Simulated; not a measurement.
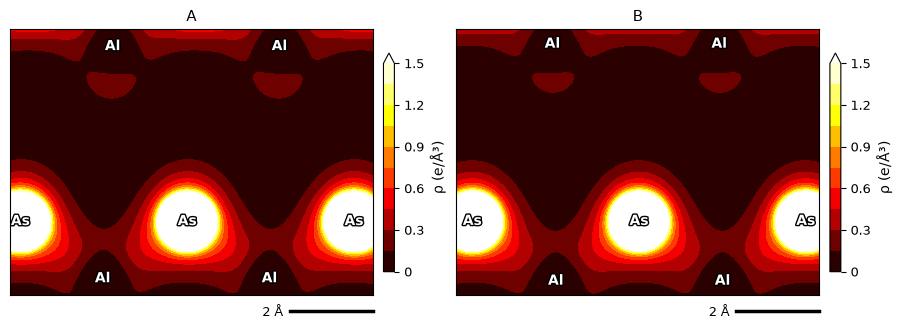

AlAs. The valence electron density of two cells that differ in size and shape, on the (101̄) plane of each (indices in the axes of the calculation cell), at one length scale and on one colour scale: B has 23.2 Å³ an atom and A 21.9.

The calculation used DFT, PBE, plane waves, PAW.

The density is the valence pseudo-density of a PAW calculation; it isn't the true density close to the nuclei.

The larger cell:

```
Al As
1.0
    -0.02839    2.83892    2.83892
     2.83892   -0.02839    2.83892
     2.83892    2.83892   -0.02839
Al As
1 1
Direct
  0.99931 0.99931 0.99931
  0.25069 0.25069 0.25069
```

The smaller cell: a = 4.016 Å, b = 4.016 Å, c = 4.016 Å, α = 58.00°, β = 58.00°, γ = 58.00°.

**What changes from the larger cell to the smaller?**

From the larger cell to the smaller, the shortest Al–As contact goes from 2.46 to 2.41 Å, and the density at its midpoint from 0.48 to 0.51 e/Å³; the pressure goes from 0.8 to 6 GPa; the Kohn–Sham gap goes from 1.4 eV to 1.2 eV.

Of two timed runs behind this (PBE single point; inputs of 2 atoms), the shorter needed 1.6 s of wall time and the longer 1.8 s, on 2 threads of AMD EPYC 7R13 (Zen 3). The hosts were shared with other jobs. The program was a development build.
